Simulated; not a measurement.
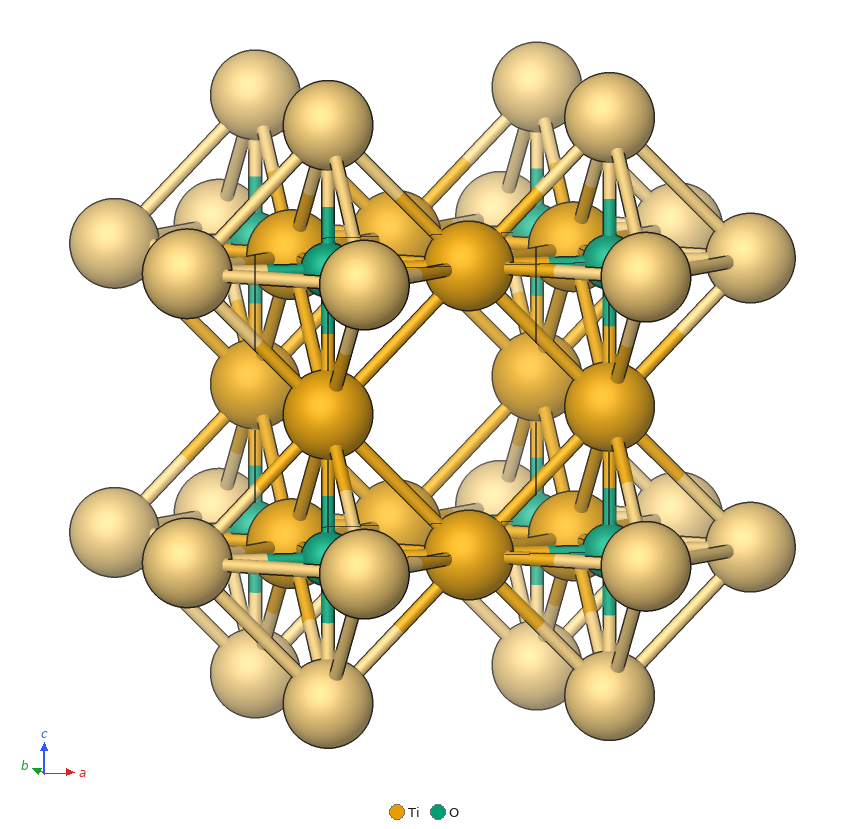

This ball-and-stick model is shown slightly off an axis. The parallelepiped is the conventional unit cell. Neighbours across the faces are drawn wherever a bond reaches them, in fainter colours. Cell: a = 4.06 Å, b = 4.06 Å, c = 4.06 Å, α = 90.00°, β = 90.00°, γ = 90.00°.

Starting structure: a random cell made by a generator, so it need not be a real form of the compound. Earlier steps of the study, as a rule a relaxation of our own, may have changed the cell and positions, so they can lie some per cent off the listed ones. It went into a calculation with the program.

Question: Describe the arrangement of the atoms.

Answer: The compound is Ti₃O. Space group Pm-3m (No. 221), lattice primitive cubic. Type of structure: ReO₃ type. Counting shared atoms by their share gives 3 Ti, 1 O, or 4 atoms. Ti is linked to eight Ti and two O (about 2.9 Å to Ti, 2.0 Å to O). O bonds to six Ti in an octahedral arrangement at about 2.0 Å. The bonds build a three-dimensional framework.

All computed values are from the program, DFT PBE, scalar-relativistic, plane waves, PAW. Settings: E_cut = 420 eV, k-points on a 12×12×12 grid, Gaussian smearing of 0.1 eV, no spin polarisation.

Question: What does the calculation say: metal or gapped?

Answer: No gap: in this calculation bands cross the Fermi level.

Question: What are the atomic charges by Bader's partition?

Answer: Ti +0.57 e; O -1.72 e.

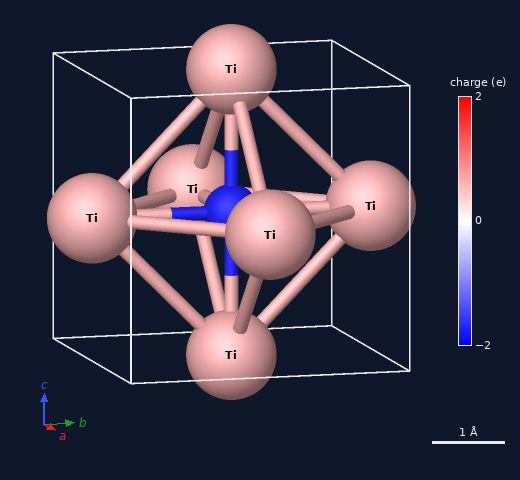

The atoms coloured by those charges. The run's cell of 4 atoms is drawn, so axes and origin can differ from the first picture.

Question: Does the calculation find this structure at rest?

Answer: Yes. All forces vanish to within 0.01 eV/Å. The pressure is 0.0 GPa, close to zero.

Run time: the PBE single point behind this (4 atoms in its input) took 48 s of wall time on one thread of Arm Neoverse V2, with a peak memory of 0.42 GiB. Command: `dft run input.yaml --threads 1 --pin off --max-ram 2560MiB --backend cpu --events-out ev --progress --plain --runs-dir out`. The host was shared, so the time is rough. The program was a development build.
